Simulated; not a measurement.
Geometry relaxation, with input and output: Ge44Sn20 (part 2 of 2)

Continued. System: Ge44Sn20 (64 atoms in the cell). Method: DFT, PBEsol, PAW, plane waves; cutoff 420 eV, 1×1×1 k-mesh, Fermi–Dirac smearing of 0.01 eV. The structure was built on a prototype by a generator.

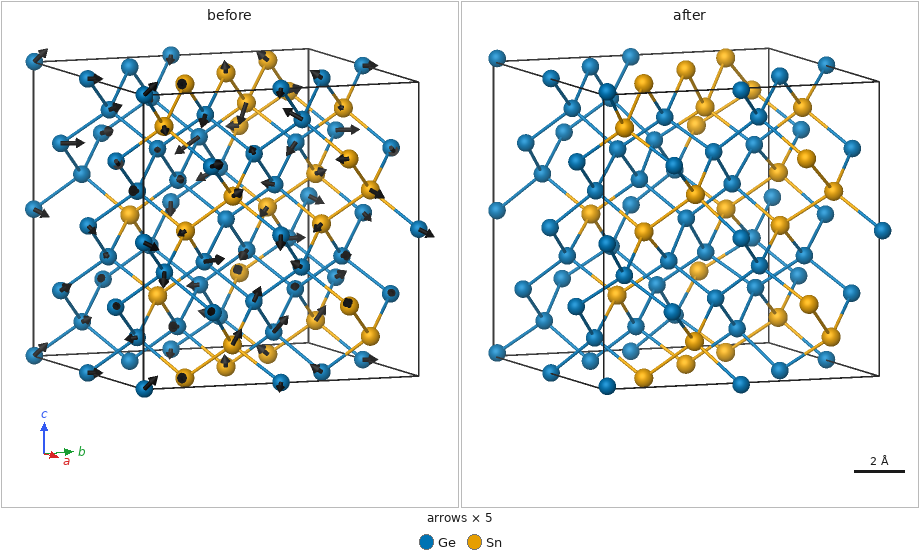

Before (left) and after (right) the relaxation, at one scale (ball-and-stick view of the cell of the calculation, seen slightly off an axis). The black arrows give the displacements, magnified 5 times. Ge23 moves most relative to the cell: 0.25 Å. By element the largest moves are Ge 0.25 Å, Sn 0.19 Å. The volume changes by +0.4 %, with a = b = c 11.887 → 11.903 Å (+0.1 %). Among the contacts that change: Sn49–Sn54 2.526 → 2.754 Å, Sn50–Sn55 2.566 → 2.778 Å, Sn48–Sn53 2.557 → 2.768 Å, Sn47–Sn63 2.530 → 2.723 Å. Among the angles that change: Sn45–Sn58–Sn47 110.9° → 100.7°, Ge43–Sn45–Sn58 110.4° → 100.7°, Sn48–Ge41–Sn60 109.0° → 99.5°. The space group stays P1 (No. 1). After 5 geometry steps the energy has fallen by 4.463 eV per cell of the calculation. Largest force component: 2.2 eV/Å at the start, 0.028 eV/Å at the end. The pressure goes from 1.44 to 0.01 GPa. (Atoms are counted from 1 in the order of the input.)

```
SCF converged after 7 iterations
Free energy (F): -306145.166272 eV
Harris-Foulkes:  -306145.166272 eV  (|F-HF|=3.49e-10)
Internal energy: -306145.163338 eV  (E = F + TS)
E sigma→0 (E₀):  -306145.164805 eV
Entropy (-TS):   -0.002934 eV (-0.046 meV/atom)
Fermi energy:    7.956425 eV
--- Per-component energies (eV) ---
  E_band       = -9261.309753
  E_kinetic    = 8653.483855
  E_local      = -133979.713677  (includes V_loc(G=0)·N_el)
  E_nonlocal   = 17865.899536
  E_hartree    = 61940.397032
  E_xc         = -10865.480605
  E_vxc        = -4766.503376  (∫ρ·V_xc dr)
  E_paw        = -168407.012821  (= ΣΔE_a)
  E_vpaw       = -20915.283319  (= ΣTr[D̂ρ^β])
  E_aug_tail   = 0.013360  (compensation charges beyond the density's cutoff)
  E_ewald      = -81398.836007
  E_core_change = 46.085989  (= ΣΔE_core)
  E_smearing   = -0.002934  (= −TS)
  E_closure    = 0.000000  (closes the sum)
  Σ components = -306145.166272   (vs F -306145.166272, Δ=0.00e0)
--- Forces (eV/Å), atoms counted from 1 ---
  atom   1  Ge     0.00492026     0.00393687     0.00453929
  atom   2  Ge    -0.00356951     0.00372004    -0.00122315
  atom   3  Ge     0.01557962     0.00113737     0.01938293
  atom   4  Ge     0.01380252    -0.00895597     0.01721739
  atom   5  Ge     0.01415789     0.00165980     0.01207043
  atom   6  Ge    -0.00364878    -0.00820810     0.01247209
  atom   7  Ge     0.01384532     0.01142869    -0.00404747
  atom   8  Ge    -0.01679911    -0.00170940    -0.00841370
  atom   9  Ge     0.01545152    -0.00344576     0.01392326
  atom  10  Ge     0.00338171    -0.01112638     0.00037248
  atom  11  Ge    -0.01340510    -0.00209981    -0.01218244
  atom  12  Ge    -0.00328488    -0.01082179     0.00453265
  atom  13  Ge     0.00598997    -0.00903514    -0.00825966
  atom  14  Ge    -0.00457959    -0.01788712    -0.00505532
  atom  15  Ge    -0.00246279     0.00174889     0.00413243
  atom  16  Ge     0.00472471     0.00909696     0.00289033
  atom  17  Ge    -0.00336549     0.01871619     0.00035777
  atom  18  Ge    -0.00492266    -0.00476101     0.00524008
  atom  19  Ge    -0.00612129    -0.01004816     0.00429235
  atom  20  Ge     0.01122911    -0.00072580     0.00509323
  atom  21  Ge    -0.00774008     0.00544619     0.00229596
  atom  22  Ge    -0.00201040     0.00827312    -0.00541184
  atom  23  Ge     0.01337574     0.01058665     0.00455751
  atom  24  Ge    -0.00224605     0.00217827    -0.00754100
  atom  25  Ge    -0.00515639     0.00048186     0.00386844
  atom  26  Ge     0.00656582     0.01446223     0.00217973
  atom  27  Ge     0.00689985     0.00646852     0.00251170
  atom  28  Ge    -0.00262984     0.00549449    -0.00808538
  atom  29  Ge    -0.01108473     0.00110831    -0.01794987
  atom  30  Ge    -0.01155965    -0.01378661    -0.00601024
  atom  31  Ge    -0.00495532    -0.01703023    -0.00348646
  atom  32  Ge    -0.01328195     0.01277399    -0.01486127
  atom  33  Ge    -0.01157282    -0.00661590    -0.02825546
  atom  34  Ge     0.01581334     0.00225942    -0.00519981
  atom  35  Ge     0.00271302    -0.00185104     0.00238900
  atom  36  Ge    -0.00309294     0.00839540     0.01353025
  atom  37  Ge     0.00600706     0.01148749     0.00355066
  atom  38  Ge     0.01275842    -0.00586435    -0.00724352
  atom  39  Ge     0.00140234    -0.00054028     0.00293386
  atom  40  Ge    -0.00830624    -0.01400985     0.00248257
  atom  41  Ge    -0.00969971     0.00307140    -0.00387181
  atom  42  Ge    -0.01767079    -0.00601862     0.00296247
  atom  43  Ge     0.00130675    -0.00195246    -0.00796105
  atom  44  Ge     0.00286211     0.00174015    -0.00675810
  atom  45  Sn     0.00563464     0.00563976     0.00570879
  atom  46  Sn    -0.00663961    -0.00617224     0.00200399
  atom  47  Sn    -0.00561268    -0.00103174     0.00483958
  atom  48  Sn     0.00542936    -0.00220769     0.01005623
  atom  49  Sn     0.00276762    -0.00083580    -0.00033791
  atom  50  Sn    -0.00318659     0.00523442     0.00792432
  atom  51  Sn    -0.00064561    -0.01264416     0.00542901
  atom  52  Sn    -0.00953265     0.00016116    -0.01047431
  atom  53  Sn     0.00204161     0.00871988     0.00460335
  atom  54  Sn    -0.00102412    -0.00190462    -0.01177107
  atom  55  Sn    -0.00019230     0.00430751     0.00837079
  atom  56  Sn    -0.00691609     0.01245529    -0.00088446
  atom  57  Sn    -0.00025958    -0.00441772    -0.00172991
  atom  58  Sn    -0.00132908     0.00509718    -0.00472721
  atom  59  Sn     0.00930727     0.00391452    -0.00133738
  atom  60  Sn     0.00167773    -0.01250312     0.00232273
  atom  61  Sn     0.00465088     0.00359923     0.00921954
  atom  62  Sn     0.00349019    -0.00261550     0.00147086
  atom  63  Sn     0.00430517     0.00874543    -0.01151945
  atom  64  Sn    -0.00358372    -0.00271938    -0.00712713
  max |Σ_I F_I| component: 3.38e-6 eV/Å
--- Stress (GPa, compression-positive) ---
       -0.021275      -0.884584      -1.035719
       -0.884584       0.064708      -0.967174
       -1.035719      -0.967174      -0.004332
  P = ⅓ Tr σ = 0.0130 GPa (0.130 kbar)
--- Band table (eV) ---
  k-point 0: bands = ["-16.8659", "-16.8615", "-16.8488", "-16.8443", "-16.8400", "-16.8380", "-16.8309", "-16.8277", "-16.8239", "-16.8217", ... 328 levels left out ..., "-1.7247", "-1.6800", "-1.5148", "-1.4045", "-1.3551", "-1.3341", "-1.2189", "-1.1647", "-1.0734", "-1.0373", "-0.8679", "-0.7491", "-0.6293", "-0.4224", "0.1713", "0.2096", "0.3071", "0.3251", "0.3798", "0.4936", "0.5840", "0.7984", "0.8609", "0.9161", "0.9546", "1.0298", "1.0627", "1.1055", "1.1877",
      "1.4344", "1.5012", "1.5652", "1.6829", "1.7613", "1.9033", "1.9385", "2.2410", "2.3333", "2.3967", "2.8368", "2.8562", "2.8995", "3.9006", "3.9395", "3.9948", "4.1749", "4.2253", "4.2421", "4.2651", "4.2916", "4.3073", "4.3364", "4.3696", "4.4124", "4.7006", "4.7192", "4.7585", "4.7804", "4.7968", "4.8353", "4.8481", "4.8746", "4.9293", "5.1321", "5.1797", "5.1951", "5.2084", "5.2628", "5.2972",
      "5.3256", "5.3556", "5.3876", "5.4102", "5.4355", "5.5029", "5.5157", "5.5477", "5.6837", "5.6949", "5.7519", "5.7898", "5.8371", "5.8509", "5.8977", "5.9197", "5.9649", "6.0053", "6.0662", "6.0905", "6.1767", "6.2006", "6.3493", "6.3594", "6.3944", "6.4832", "6.5254", "6.6452", "6.7016", "6.7406", "6.7679", "6.7845", "6.8263", "6.8892", "6.9890", "7.0483", "7.2617", "7.3316", "7.3440", "7.8497",
      "7.9138", "7.9990", "8.6060", "8.7752", "8.7973", "8.8394", "9.0057", "9.0951", "9.1310", "9.1647", "9.1957", "9.2736", "9.3319", "9.3484", "9.4198", "9.4459", "9.5021", "9.5313", "9.6833", "9.7363", "9.7766", "9.8001", "9.8224", "9.8597", "9.8882", "9.9705", "9.9927", "10.0196", "10.0569", "10.1075", "10.1392", "10.1613", "10.1980", "10.2311", "10.3646", "10.4359", "10.4859", "10.5136", "10.5464", "10.6211",
      "10.7330", "10.7692", "10.9194", "10.9598", "11.0003", "11.0843", "11.1147", "11.2066", "11.2476", "11.3031", "11.3312", "11.3632", "11.4404", "11.5237", "11.5817", "11.5931", "11.6144", "11.6264", "11.6460", "11.7146", "11.7419", "11.7670", "11.7870", "11.8297", "11.8448", "11.8562", "11.9143", "11.9467", "12.0880", "12.2287", "12.2753", "12.3164", "12.3364", "12.3550", "12.3941", "12.4187", "12.4299", "12.4670", "12.4961", "12.5179",
      "12.5719", "12.5826", "12.6269", "12.6579", "12.6753", "12.7099", "12.7631", "12.8154", "12.8458", "12.9130", "12.9721"]
--- Relaxed structure (5 steps of the walk, 5 accepted, 1 SCFs on fresh bases) ---
  F+E_penalty+E_count = -306145.16627220 eV   max|allowed force component| = 2.826e-2 eV/Å   (the final SCF, on the basis selected at the relaxed cell)
  cell:  # Å, volume = 1686.5351 Å³
    - [11.903238356559926, -3.440304100956248e-143, 1.4088563353669753e-142]
    - [-3.440304100956248e-143, 11.903238356559926, -9.747339724991732e-144]
    - [1.4088563353669753e-142, -9.747339724991732e-144, 11.903238356559926]
  atoms:
    - { symbol: Ge, position: [1.0049517560030425, 0.011297019124575505, 0.010866534206938385] }
    - { symbol: Ge, position: [0.006627892818419187, 0.010168814885252767, 0.49465683972825514] }
    - { symbol: Ge, position: [0.0038466119541339886, 0.49725463935248826, -0.005627161957485199] }
    - { symbol: Ge, position: [1.0038132496975363, 0.49783275445584263, 0.49150216129278257] }
    - { symbol: Ge, position: [0.4971523897006959, 1.0101297568067995, 0.9987674594873739] }
    - { symbol: Ge, position: [0.5043376750117871, 1.0036361365429192, 0.4936474749886313] }
    - { symbol: Ge, position: [0.4985864785322032, 0.5004952185611531, 0.5019368781423361] }
    - { symbol: Ge, position: [0.13029326580555475, 0.13221514404070442, 0.12875921400445203] }
    - { symbol: Ge, position: [0.1269114365042882, 0.12683244285541628, 0.6276884852293622] }
    - { symbol: Ge, position: [0.12524120870000144, 0.6091868270464282, 0.1262760924148897] }
    - { symbol: Ge, position: [0.12399512658027734, 0.6087885350482477, 0.6187413197881864] }
    - { symbol: Ge, position: [0.6218960944501759, 0.1184566511119637, 0.12707401994530598] }
    - { symbol: Ge, position: [0.6143372278270867, 0.12551792986738652, 0.6256935638003251] }
    - { symbol: Ge, position: [0.6328658408555126, 0.6311760007708603, 0.1365969976648341] }
    - { symbol: Ge, position: [0.6215619545665948, 0.6177507791746399, 0.6275139397194058] }
    - { symbol: Ge, position: [0.24837867182965065, 0.2527386053202226, 0.9997035075680942] }
    - { symbol: Ge, position: [0.7499899615839186, 0.739610393842361, 1.0025477230843838] }
    - { symbol: Ge, position: [0.3642333145729385, 0.3716442466203042, 0.12487576494244759] }
    - { symbol: Ge, position: [0.3805801491788083, 0.3777253639999175, 0.6261558227639492] }
    - { symbol: Ge, position: [0.24676984782932548, 1.008836538938802, 0.25520562600673924] }
    - { symbol: Ge, position: [0.2546596737722681, 1.01531561536032, 0.7521160517310018] }
    - { symbol: Ge, position: [0.24963645040404253, 0.4937769779597698, 0.24782412286696398] }
    - { symbol: Ge, position: [0.24422613135476615, 0.48649212969648953, 0.7396132852575187] }
    - { symbol: Ge, position: [0.7442335800273413, 1.0024199848297335, 0.2527055267777279] }
    - { symbol: Ge, position: [0.7407580318167079, 1.006683909151736, 0.7434000457669276] }
    - { symbol: Ge, position: [0.7483254485137394, 0.5071140441586458, 0.2586380143536852] }
    - { symbol: Ge, position: [0.7439702199850515, 0.5015512795887243, 0.7555905371236167] }
    - { symbol: Ge, position: [0.3752391788055191, 0.11777947817105462, 0.37770439480063644] }
    - { symbol: Ge, position: [0.37527916113549276, 0.13580303963629803, 0.8775724948261001] }
    - { symbol: Ge, position: [0.3810504678855058, 0.6180025838058056, 0.3684146597707391] }
    - { symbol: Ge, position: [0.8809425631195611, 0.12286845744128459, 0.3681829872503805] }
    - { symbol: Ge, position: [0.8769209070510314, 0.6150598495300442, 0.37876357698888974] }
    - { symbol: Ge, position: [0.8683113796633652, 0.6153058241931728, 0.8830452314073541] }
    - { symbol: Ge, position: [0.0064208255721143435, 0.24703518992823278, 0.25292920252665724] }
    - { symbol: Ge, position: [0.014578566140661331, 0.2504030188937931, 0.7507945512495244] }
    - { symbol: Ge, position: [0.4959724393556942, 0.25231320622155556, 0.7482341170381256] }
    - { symbol: Ge, position: [0.5071294867611877, 0.7484729434188353, 0.25645115215090203] }
    - { symbol: Ge, position: [0.5057742097302258, 0.7445625939962933, 0.741852471861417] }
    - { symbol: Ge, position: [0.12385948404235861, 0.3773861187957016, 0.36980588120003555] }
    - { symbol: Ge, position: [0.1286184097480063, 0.373060550131646, 0.8740301424496919] }
    - { symbol: Ge, position: [0.12680236833783476, 0.8880015195498546, 0.375563489706703] }
    - { symbol: Ge, position: [0.6226031946206522, 0.38745381449661104, 0.3763874996940804] }
    - { symbol: Ge, position: [0.6202835135427387, 0.3737790818845284, 0.8650069062006462] }
    - { symbol: Ge, position: [0.6216069137645029, 0.8801749430431417, 0.37206228702335287] }
    - { symbol: Sn, position: [0.5038483262411256, 0.4972096770389712, 1.0069121769102223] }
    - { symbol: Sn, position: [0.2526917618548645, 0.25238461245994176, 0.4997309926193288] }
    - { symbol: Sn, position: [0.24829873760883384, 0.7438174948055428, 0.00718626280748212] }
    - { symbol: Sn, position: [0.24794506268799127, 0.7453466110695539, 0.4940444837036653] }
    - { symbol: Sn, position: [0.7404372261148867, 0.24940735818244655, 0.9981237350806553] }
    - { symbol: Sn, position: [0.7467340166673557, 0.24792521893815767, 0.4956538745120182] }
    - { symbol: Sn, position: [0.7434339587829766, 0.7435348749914791, 0.494620660128023] }
    - { symbol: Sn, position: [0.38006522144348565, 0.8816572048638245, 0.1346726849473847] }
    - { symbol: Sn, position: [0.3813041413204467, 0.881975510040759, 0.6267764479443639] }
    - { symbol: Sn, position: [0.877570919683587, 0.37905291423459697, 0.13196147740964936] }
    - { symbol: Sn, position: [0.8830418615144826, 0.38004416270719116, 0.6314396790351943] }
    - { symbol: Sn, position: [0.871234959393276, 0.8771675623600483, 0.12353099918675563] }
    - { symbol: Sn, position: [0.8740110232878803, 0.8856987345857402, 0.6186309684998853] }
    - { symbol: Sn, position: [0.37231808981132175, 0.6193562342868424, 0.8598519410230373] }
    - { symbol: Sn, position: [0.8812931092623095, 0.1237895846944747, 0.8689621588290644] }
    - { symbol: Sn, position: [0.005896891359913573, 0.7433514860682678, 0.2560691081866499] }
    - { symbol: Sn, position: [0.9970654693386845, 0.7378721135138514, 0.7498437452252448] }
    - { symbol: Sn, position: [0.49667644771502456, 0.25007849146935646, 0.2518277714318024] }
    - { symbol: Sn, position: [0.12589451904594445, 0.8874652937631737, 0.8779363368927664] }
    - { symbol: Sn, position: [0.6238694977132897, 0.8725659076762233, 0.8757776027829208] }
--- Löwdin populations: 64 sites ---
  site symbol       q [e]
     0     Ge     14.1865
     1     Ge     14.0309
     2     Ge     14.0337
     3     Ge     14.0374
     4     Ge     14.1042
     5     Ge     14.0402
     6     Ge     13.9638
     7     Ge     13.9578
     8     Ge     14.0351
     9     Ge     14.1067
    10     Ge     14.1002
    11     Ge     14.1087
    12     Ge     14.0302
    13     Ge     14.0181
    14     Ge     14.0303
    15     Ge     13.9781
    16     Ge     14.1173
    17     Ge     14.1321
    18     Ge     14.0545
    19     Ge     14.0319
    20     Ge     14.1029
    21     Ge     13.9551
    22     Ge     14.0289
    23     Ge     14.0313
    24     Ge     14.1760
    25     Ge     14.0334
    26     Ge     14.0287
    27     Ge     14.1255
    28     Ge     13.9607
    29     Ge     14.0384
    30     Ge     14.0300
    31     Ge     14.1177
    32     Ge     14.0289
    33     Ge     14.0418
    34     Ge     14.1210
    35     Ge     13.9668
    36     Ge     14.0398
    37     Ge     14.1892
    38     Ge     14.0471
    39     Ge     13.9660
    40     Ge     14.1029
    41     Ge     14.1088
    42     Ge     14.1181
    43     Ge     14.0386
    44     Sn     13.7875
    45     Sn     13.7330
    46     Sn     13.9508
    47     Sn     13.7979
    48     Sn     13.8741
    49     Sn     13.7993
    50     Sn     13.8006
    51     Sn     13.7993
    52     Sn     13.7892
    53     Sn     13.8012
    54     Sn     13.7956
    55     Sn     13.7985
    56     Sn     13.8682
    57     Sn     13.8625
    58     Sn     13.7864
    59     Sn     13.7959
    60     Sn     13.8592
    61     Sn     13.7197
    62     Sn     13.8479
    63     Sn     13.7097
  spilling = 0.001483 (of n_electrons = 896.000000)
```

Key numbers

```tsv
quantity	value
outcome	converged
space group (tolerance 0.01 Å)	P1 (1)
electrons treated	896
free energy	−306145.1663 eV
Fermi energy	7.956 eV
pressure	0.01 GPa
largest force (length of the vector) at the end	0.031 eV/Å
final cell	a = 11.903 Å, b = 11.903 Å, c = 11.903 Å, α = 90.00°, β = 90.00°, γ = 90.00°
hardware	1 × NVIDIA GB300 Max-Q, 8 threads of Arm Neoverse-V2, 125 GiB of memory available, shared host
wall time	13 s (CPU time 19 s)
peak memory	2.3 GiB
```

Remarks

The k-point mesh may be coarse for a cell of this size, so the results may not be converged.
